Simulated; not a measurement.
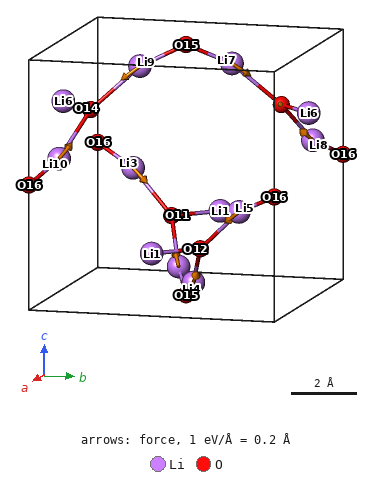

Starting geometry of a crystal of Li5O3 (a generated structure, set up in P-4n2) (coarse preliminary run) with the computed forces as orange arrows. The picture is a ball-and-stick view of the cell of the calculation, seen slightly off an axis.

Method: DFT PBE, scalar-relativistic, plane waves, PAW. Settings: plane-wave cutoff 420 eV; k-point mesh 2 × 2 × 2; occupations gaussian; smearing width 0.1 eV; collinear spin; cell and atoms relaxed; force threshold 0.04 eV/Å; at most 70 steps.

**Is this structure relaxed? If not, where do the atoms go?**

It isn't relaxed: the largest force vector, on Li atoms, is 3.79 eV/Å. The final displacements follow the starting forces only in part (cosine between the two patterns 0.52). The largest moves relative to the cell, 0.45 Å, are those of Li atoms. By element the largest moves are Li 0.45 Å, O 0.04 Å. The volume changes by −1.4 %, with a = b 7.856 → 7.964 Å (+1.4 %), c 7.833 → 7.513 Å (−4.1 %). Among the contacts that change: Li–Li 2.394 → 2.893 Å, Li–O 2.028 → 1.785 Å, Li–O 1.570 → 1.783 Å, Li–O 1.721 → 1.784 Å. Among the angles between lasting bonds that change: Li–O–Li 132.4° → 111.5°, Li–O–Li 147.9° → 131.6°, Li–O–Li 99.4° → 108.5°. The space group stays P-4n2 (No. 118). After 3 accepted moves (4 points after the start) the energy has fallen by 246 meV per atom. Largest force component: 2.8 eV/Å at the start, 0.022 eV/Å at the end. Pressure: 2.71 GPa at the start and 0.10 GPa at the end. The SCF was repeated once at an unchanged geometry on a basis and grid sized afresh for the cell, which shifted the energy by 0.1 meV per atom at most.

Limits of the set-up: the k-point mesh may be coarse for a cell with partly filled bands.

Timing: the PBE cell relaxation behind this (16 atoms in its input) needed 1.7 min on one thread of Arm Neoverse V2, with a peak memory of 0.77 GiB. Command: `dft run input.yaml --threads 1 --pin off --max-ram 2560MiB --backend cpu --events-out ev --progress --plain --runs-dir out`. The host was shared, and the program was a development build.
